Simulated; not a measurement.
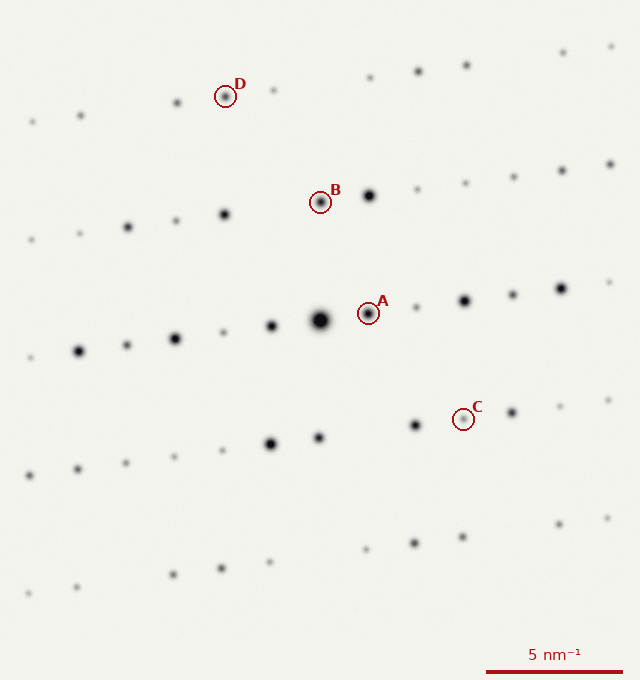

Kinematic zone-axis pattern, calculated for 200 keV electrons with B = 0.8 Å². The zone axis points towards the electron source and the pattern is seen from the source side.

Crystal: Ir, space group R-3m (No. 166), a = 7.082 Å, c = 16.700 Å (hexagonal axes). Structure: the geometry relaxed with DFT PBE, scalar-relativistic, plane waves, PAW; the starting structure was generated, so it need not be a known form of this composition.

Spot A is indexed 0 0 -3 and spot B -1 3 -1.

> Index the other marked spots.

C = 3A − B = 1 -3 -8 (d = 1.551 Å). D = −2A + 2B = -2 6 4 (d = 1.117 Å).

> Give [uvw].

The cross product of A and B is parallel to [310]; every spot obeys hu + kv + lw = 0.

> What are the spacings of A and B and the angle between them?

d(A) = 5.567 Å, d(B) = 2.296 Å, and the angle is 82.1°.

The PBE cell relaxation behind this (12 atoms in its input) needed 4.3 min of wall time on 4 threads (processor not recorded). The program was a development build.
